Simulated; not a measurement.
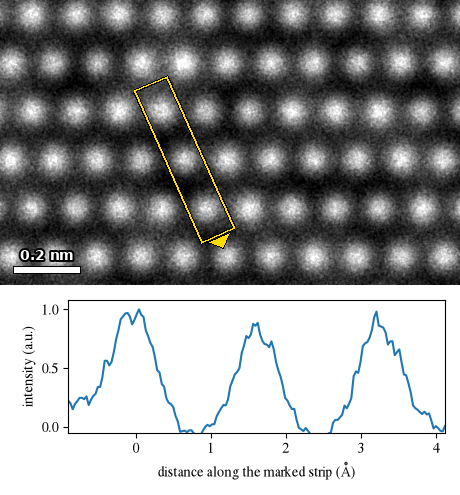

Integrated-DPC-like image of Pd (Fd-3m, No. 227) along [210]. Simulated as the projected potential of neutral atoms (B = 0.5 Å²) blurred by a 0.53 Å probe, the thin-sample limit of integrated differential phase contrast. Shot noise and the speckle of an amorphous layer were added. Atomic positions: a calculation's starting geometry; the starting structure was generated, so it need not be a known form of this composition.

```yaml
crystal:
  lattice:
    - [5.89986, 0.00000, 0.00000]
    - [0.00000, 5.89986, 0.00000]
    - [0.00000, 0.00000, 5.89986]
  atoms:
    - { symbol: Pd, position: [0.75000, 0.75000, 0.75000] }
    - { symbol: Pd, position: [0.00000, 0.50000, 0.00000] }
    - { symbol: Pd, position: [0.75000, 0.25000, 0.25000] }
    - { symbol: Pd, position: [0.00000, 0.00000, 0.50000] }
    - { symbol: Pd, position: [0.25000, 0.75000, 0.25000] }
    - { symbol: Pd, position: [0.50000, 0.50000, 0.50000] }
    - { symbol: Pd, position: [0.25000, 0.25000, 0.75000] }
    - { symbol: Pd, position: [0.50000, 0.00000, 0.00000] }
```

The curve is the intensity along the marked strip, in the direction of its arrowhead, with zero distance at the first column. Brightness is counted from the darkest point of the image.

**Assign the peaks of the line profile.**

| position (Å) | atoms per repeat along the beam | height (% of the highest) |
| --- | --- | --- |
| 0.0 | 1 Pd | 100 |
| 1.6 | 1 Pd | 100 |
| 3.2 | 1 Pd | 100 |

Run time: the run behind this (2 atoms in its input) needed 2.3 s on 2 threads of Arm Neoverse V2. Launch command: `dft run input.yaml --threads 2 --pin off --max-ram 5120MiB --backend cpu --events-out ev --progress --plain --runs-dir out`. The host was shared with other jobs. The program was a development build.
